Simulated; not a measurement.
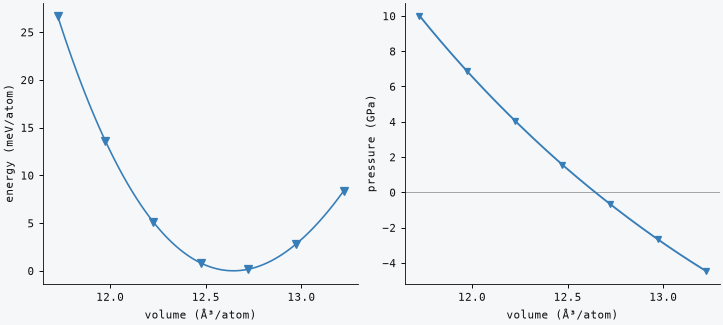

Computed with an electronic-structure code: plane-wave DFT, no spin polarisation; energies at scaled volumes of the given cell, shape and fractions fixed, counted from the fit's minimum, third-order Birch-Murnaghan fit. Level: RPBE.

k mesh 8×8×6; occupations Fermi–Dirac; smearing width 0.05 eV; potentials built-in PAW; wave cutoff 420 eV; density cutoff 1680 eV.

Structure:
```
CELL_PARAMETERS angstrom
3.42205 0.00000 0.00000
0.00000 3.42205 0.00000
0.00000 0.00000 4.26046
ATOMIC_POSITIONS crystal
Cu 0.00000 0.50000 0.00000
Cu 0.50000 0.00000 0.50000
O 0.00000 0.00000 0.25000
O 0.00000 0.00000 0.75000
```

Caption: Energy and pressure against volume for CuO, space group P4_2/mmc (No. 131) (cell built by us, not taken from a database).

A third-order Birch–Murnaghan fit gives V0 = 12.64 Å³/atom, B0 = 111 GPa and B′ = 4.7. The energy is 26.72 meV/atom at volume 11.72 Å³/atom and 8.39 meV/atom at 13.22 Å³/atom; the lowest computed point is at volume 12.72 Å³/atom (0.19 meV/atom), and no other minimum shows. The pressure falls from 10.02 GPa at volume 11.72 Å³/atom to −4.45 GPa at 13.22 Å³/atom, and changes sign near 12.65 Å³/atom.

Note: the functional was run on potentials made for another functional; the atomic fractions, and in a volume scan the shape, are frozen while scaling, which makes layered, chain and framework solids too stiff.

Cost: the RPBE equation of state behind this (4 atoms in its input) took 20 s on 2 threads of Arm Neoverse V1. The host was shared with other jobs. The program was a development build.
